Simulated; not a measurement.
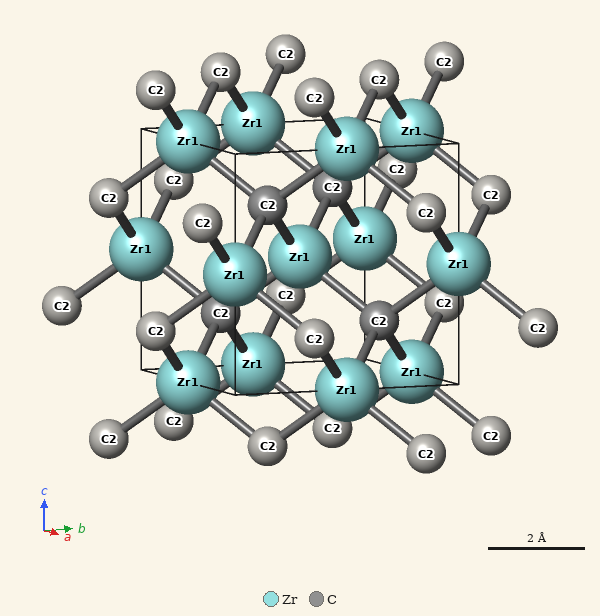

The input geometry of run 1 (ball-and-stick view of the cell 4 times as large as that of the calculation, set on its symmetry axes, seen slightly off an axis; neighbours outside the cell are drawn fainter; atoms are numbered from 1 in the order of the input). An atom can appear more than once, as a periodic image. Near neighbours in the periodic cell (some may lie outside the picture): Zr has 4 C at 2.20 Å; C has 4 Zr at 2.20 Å.

## Two runs on ZrC

System: ZrC (2 atoms in the cell).
Method of run 1: Kohn-Sham DFT of a periodic cell, PBE0, built-in PAW, no spin polarisation.

The structure was built on a prototype by a generator; it need not be a known phase. Text and figures count atoms from 1; the logs count them from 0 in places.

The input, run 1:
```yaml
crystal:
  lattice:
    - [0.0, 2.54552, 2.54552]
    - [2.54552, 0.0, 2.54552]
    - [2.54552, 2.54552, 0.0]
  atoms:
    - { symbol: Zr, position: [0.5, 0.5, 0.5] }
    - { symbol: C, position: [0.75, 0.75, 0.75] }
hamiltonian:
  xc: pbe0
  pseudopotentials: { kind: paw }
kpoints:
  mp_grid: { grid: [5, 5, 5] }
scf:
  occupations: { method: fermi_dirac, width: 0.05 }
output:
  forces: true
  stress: true
  eigenvalues: true
relax:
  f_tol: 0.01
  max_steps: 40
  cell: { stress_tol: 0.05 }
```

Hardware: 1 × NVIDIA H100 80GB HBM3, 2 threads of AMD EPYC (Zen 3), 1656 GiB of memory available, shared host.

Output, shortened to warnings, some set-up lines, iterations and results (run 1):
```
Basis set: ecut = 420 eV, 645 PW (Γ), exchange–correlation on 50×50×50 points (8 copies of the dense FFT grid, shifted against one another)
Symmetry: 24 space group operations
k-points: 10 of 125 (time reversal used)
Initial density: superposition of atomic densities (neutral atoms: chi_scale 0, normalization atom), corrected by the library's trained network
[...]
SCF iter   1: F=—  HF=-4435.251619 eV  |F-HF|=—  |Δ(HF+E_count)|=         —  Δρ=1.17e-2  dr2=7.53e-2  ethr=1.77e-3  ⟨swp⟩=5.5  Hψ=495  notcnv=0
SCF iter   2: F=—  HF=-4435.236270 eV  |F-HF|=—  |Δ(HF+E_count)|=   1.53e-2  Δρ=2.84e-3  dr2=3.70e-3  ethr=2.43e-5  ⟨swp⟩=2.8  Hψ=495  notcnv=0
SCF iter   3: F=—  HF=-4435.235712 eV  |F-HF|=—  |Δ(HF+E_count)|=   5.58e-4  Δρ=7.68e-4  dr2=8.40e-5  ethr=2.31e-5  ⟨swp⟩=3.3  Hψ=243  notcnv=0
SCF iter   4: F=-4435.235745 eV  HF=-4435.235746 eV  |F-HF|=8.01e-7  |Δ(HF+E_count)|=   3.44e-5  Δρ=9.24e-5  dr2=2.58e-6  ethr=5.25e-7  ⟨swp⟩=3.0  Hψ=229  notcnv=0
SCF 1 stopped early in 4 iterations: F = -4435.235745 eV  dr2 = 2.58e-6
[... 62 lines ...]
SCF 11 converged in 5 iterations: F = -4437.366190 eV  dr2 = 1.54e-11
SCF iter   1: F=—  HF=-4437.366190 eV  |F-HF|=—  |Δ(HF+E_count)|=         —  Δρ=7.01e-7  dr2=1.52e-10  ethr=4.79e-12  ⟨swp⟩=12.2  Hψ=532  notcnv=0
SCF iter   2: F=-4437.366190 eV  HF=-4437.366190 eV  |F-HF|=1.82e-12  |Δ(HF+E_count)|=  3.55e-11  Δρ=1.57e-7  dr2=3.61e-12  ethr=1.00e-12  ⟨swp⟩=3.0  Hψ=236  notcnv=0
SCF 12 converged in 2 iterations: F = -4437.366190 eV  dr2 = 3.61e-12
relax step   4: F+E_penalty+E_count = -4437.36619028 eV  Δ(F+E_penalty+E_count) = +2.867e-4 eV  max|allowed force component| = 8.789e-17 eV/Å  Δτ_max = 0.0000 Å  P = -0.021 …
basis re-selected at this cell: Δ(F+E_penalty+E_count) = +2.867e-4 eV, ΔP = -0.013 GPa vs the last step (what re-selecting the basis moved, of the pressure what is left beyond the Pulay correction that the steps carried, after the strain that the cell walked since its last selection, with what the …
hybrid SCF converged: 2 outer / 7 inner (+0 warm-up), last move |dexx| = 3.92e-12 eV, tail = 7.55e-12 eV
Stability not checked: this state was not tested for a lower state beside it, because the functional holds exact exchange (a hybrid, or Hartree-Fock), whose exchange loop this test does not read (fock_operator; see scf.lower_state_search)
Free energy (F): -4437.366190 eV
Frozen-core exchange: fock
Harris-Foulkes:  -4437.366190 eV  (|F-HF|=1.82e-12)
Internal energy: -4437.366190 eV  (E = F + TS)
E sigma→0 (E₀):  -4437.366190 eV
Fermi energy:    10.801649 eV
--- Per-component energies (eV) ---
  E_band       = -141.451195
  E_kinetic    = 420.983721
  E_local      = -798.565816  (includes V_loc(G=0)·N_el)
  E_nonlocal   = 103.799711
  E_hartree    = 250.575764
  E_xc         = -162.482691
  E_vxc        = -193.956326  (∫ρ·V_xc dr)
  E_exx        = -46.671452  (= α·E_x^exact, valence–valence)
  E_paw        = -3054.965022  (= ΣΔE_a)
  E_vpaw       = -81.521130  (= ΣTr[D̂ρ^β])
  E_aug_tail   = 0.000027  (compensation charges beyond the density's cutoff)
  E_ewald      = -1149.641271
  E_core_change = -0.399160  (= ΣΔE_core)
  E_smearing   = -0.000000  (= −TS)
  E_closure    = 0.000000  (closes the sum)
  Σ components = -4437.366190   (vs F -4437.366190, Δ=9.09e-13)
--- Forces (eV/Å), atoms counted from 1 ---
  atom   1  Zr    -0.00000000    -0.00000000    -0.00000000
  atom   2  C     -0.00000000     0.00000000     0.00000000
  max |Σ_I F_I| component: 8.33e-17 eV/Å
--- Stress (GPa, compression-positive) ---
       -0.020854      -0.000000      -0.000000
       -0.000000      -0.020854       0.000000
       -0.000000       0.000000      -0.020854
  P = ⅓ Tr σ = -0.0209 GPa (-0.209 kbar)
--- Relaxed structure (3 steps of the walk, 3 accepted, 1 SCFs on fresh bases) ---
[...]
```

The input of run 2 differs as follows (lines with − go, lines with + come):
```diff
-  xc: pbe0
+  xc: hf
```

How does run 2 compare with run 1?

The total energies belong to different methods, so their difference says nothing on which is more stable or more accurate. The gap on the mesh goes from 2.13 to 7.23 eV. The volume per atom goes from 16.35 to 17.31 Å³. The functional changes from PBE0 to hf. On the same kind of shared host run 2 took about 3 times as long.

Output, shortened to warnings, some set-up lines, iterations and results (run 2):
```
Basis set: ecut = 420 eV, 645 PW (Γ)
Symmetry: 24 space group operations
k-points: 10 of 125 (time reversal used)
Initial density: superposition of atomic densities (neutral atoms: chi_scale 0, normalization atom), corrected by the library's trained network
[...]
SCF iter   1: F=—  HF=-4374.202253 eV  |F-HF|=—  |Δ(HF+E_count)|=         —  Δρ=2.72e-2  dr2=3.75e-1  ethr=1.77e-3  ⟨swp⟩=5.5  Hψ=494  notcnv=0
SCF iter   2: F=—  HF=-4374.122398 eV  |F-HF|=—  |Δ(HF+E_count)|=   7.99e-2  Δρ=5.02e-3  dr2=1.27e-2  ethr=8.09e-5  ⟨swp⟩=3.0  Hψ=535  notcnv=0
SCF iter   3: F=—  HF=-4374.120592 eV  |F-HF|=—  |Δ(HF+E_count)|=   1.81e-3  Δρ=1.10e-3  dr2=1.67e-4  ethr=7.93e-5  ⟨swp⟩=3.6  Hψ=311  notcnv=0
SCF iter   4: F=-4374.120857 eV  HF=-4374.120843 eV  |F-HF|=1.32e-5  |Δ(HF+E_count)|=   2.52e-4  Δρ=2.61e-4  dr2=1.37e-5  ethr=1.04e-6  ⟨swp⟩=3.0  Hψ=252  notcnv=0
SCF 1 stopped early in 4 iterations: F = -4374.120857 eV  dr2 = 1.37e-5
[... 147 lines ...]
SCF 26 converged in 3 iterations: F = -4383.526952 eV  dr2 = 2.20e-13
SCF iter   1: F=—  HF=-4383.526952 eV  |F-HF|=—  |Δ(HF+E_count)|=         —  Δρ=2.90e-8  dr2=4.03e-13  ethr=1.25e-12  ⟨swp⟩=12.4  Hψ=516  notcnv=0
SCF iter   2: F=-4383.526952 eV  HF=-4383.526952 eV  |F-HF|=0.00e0  |Δ(HF+E_count)|=    0.00e0  Δρ=5.39e-9  dr2=8.51e-15  ethr=1.00e-12  ⟨swp⟩=2.0  Hψ=200  notcnv=0
SCF 27 converged in 2 iterations: F = -4383.526952 eV  dr2 = 8.51e-15
relax step   7: F+E_penalty+E_count = -4383.52695163 eV  Δ(F+E_penalty+E_count) = +3.154e-9 eV  max|allowed force component| = 1.527e-16 eV/Å  Δτ_max = 0.0000 Å  P = +0.001 …
basis re-selected at this cell: Δ(F+E_penalty+E_count) = +3.154e-9 eV, ΔP = +0.000 GPa vs the last step (what re-selecting the basis moved, of the pressure what is left beyond the Pulay correction that the steps carried, after the strain that the cell walked since its last selection, with what the …
hybrid SCF converged: 2 outer / 5 inner (+0 warm-up), last move |dexx| = 0.00e0 eV, tail = 1.84e-14 eV
Stability not checked: this state was not tested for a lower state beside it, because the functional holds exact exchange (a hybrid, or Hartree-Fock), whose exchange loop this test does not read (fock_operator; see scf.lower_state_search)
Free energy (F): -4383.526952 eV
Frozen-core exchange: fock
Harris-Foulkes:  -4383.526952 eV  (|F-HF|=0.00e0)
Internal energy: -4383.526952 eV  (E = F + TS)
E sigma→0 (E₀):  -4383.526952 eV
Fermi energy:    11.188658 eV
--- Per-component energies (eV) ---
  E_band       = -233.720325
  E_kinetic    = 416.454688
  E_local      = -812.368503  (includes V_loc(G=0)·N_el)
  E_nonlocal   = 97.384058
  E_hartree    = 252.859704
  E_xc         = 0.000000
  E_vxc        = 0.000000  (∫ρ·V_xc dr)
  E_exx        = -186.718888  (= α·E_x^exact, valence–valence)
  E_paw        = -3021.800017  (= ΣΔE_a)
  E_vpaw       = -67.472231  (= ΣTr[D̂ρ^β])
  E_aug_tail   = 0.000030  (compensation charges beyond the density's cutoff)
  E_ewald      = -1127.908410
  E_core_change = -1.429615  (= ΣΔE_core)
  E_smearing   = -0.000000  (= −TS)
  E_closure    = 0.000000  (closes the sum)
  Σ components = -4383.526952   (vs F -4383.526952, Δ=0.00e0)
--- Forces (eV/Å), atoms counted from 1 ---
  atom   1  Zr    -0.00000000    -0.00000000    -0.00000000
  atom   2  C      0.00000000     0.00000000     0.00000000
  max |Σ_I F_I| component: 4.16e-17 eV/Å
--- Stress (GPa, compression-positive) ---
        0.000630      -0.000000      -0.000000
       -0.000000       0.000630       0.000000
       -0.000000       0.000000       0.000630
  P = ⅓ Tr σ = 0.0006 GPa (0.006 kbar)
--- Relaxed structure (5 steps of the walk, 5 accepted, 2 SCFs on fresh bases) ---
  F+E_penalty+E_count = -4383.52695163 eV   max|allowed force component| = 1.527e-16 eV/Å   (the final SCF, on the basis selected at the relaxed cell)
  cell:  # Å, volume = 34.6294 Å³
    - [6.980659685066958e-33, 2.5870520692976657, 2.5870520692976657]
[...]
```

The two runs side by side:

| quantity | run 1 | run 2 |
| --- | --- | --- |
| outcome | converged | converged |
| free energy per atom (eV) | −2218.6831 | −2191.7635 |
| gap on the mesh (eV) | 2.13 | 7.23 |
| pressure (GPa) | −0.02 | 0.00 |
| volume per atom (Å³) | 16.35 | 17.31 |
| largest force (eV/Å) | 0.000 | 0.000 |
| irreducible k-points | 10 | 10 |
| wall time (shared host) | 25 s | 74 s |

For run 2: Points of doubt noted for this run: forces on files of another functional.
